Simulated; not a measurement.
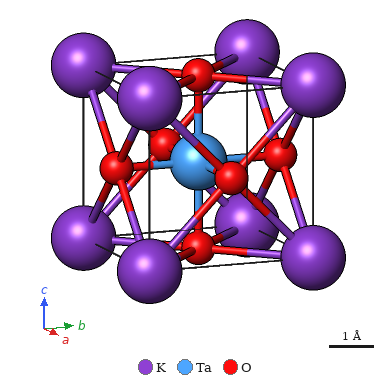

View slightly off an axis, drawn as a ball-and-stick model. Thin lines show the simulation cell, with boundary atoms drawn in all their periodic places.

```yaml
crystal:
  lattice:
    - [4.02440, 0.00000, 0.00000]
    - [0.00000, 4.02440, 0.00000]
    - [0.00000, 0.00000, 4.02440]
  atoms:
    - { symbol: K, position: [0.00000, 0.00000, 0.00000] }
    - { symbol: Ta, position: [0.50000, 0.50000, 0.50000] }
    - { symbol: O, position: [0.00000, 0.50000, 0.50000] }
    - { symbol: O, position: [0.50000, 0.50000, 0.00000] }
    - { symbol: O, position: [0.50000, 0.00000, 0.50000] }
```

All computed values are from the program, DFT PBE, scalar-relativistic, plane waves, PAW. Settings: a plane-wave cutoff of 420 eV, 8×8×8 k-mesh, Gaussian smearing of 0.05 eV, no spin polarisation.

> How are the electrons shared out in a Bader analysis?

K +0.82 e; Ta +2.91 e; O -1.24 e.

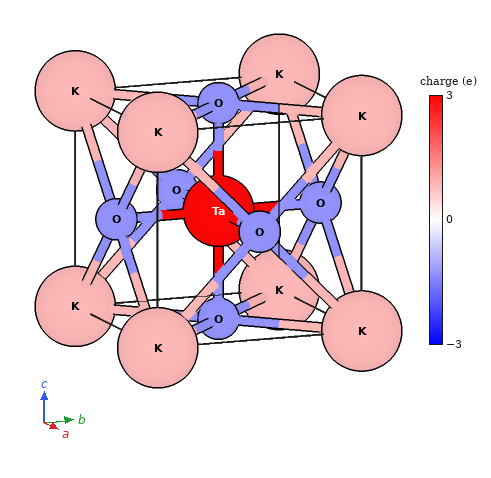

The atoms coloured by those charges.

Its origin is a structure type known for this compound. Earlier steps of the study, as a rule a relaxation of our own, may have changed the cell and positions, so they can lie some per cent off the listed ones. A calculation with the program used it as input.

Run time: the PBE single point behind this (5 atoms in its input) needed 13 s (wall time) on 4 threads of Arm Neoverse V2, with a peak memory of 0.41 GiB. Command: `dft run input.yaml --threads 4 --pin off --max-ram 7168MiB --backend cpu --events-out ev --progress --plain --runs-dir out`. The host was shared, so the time is rough. The program was a development build.
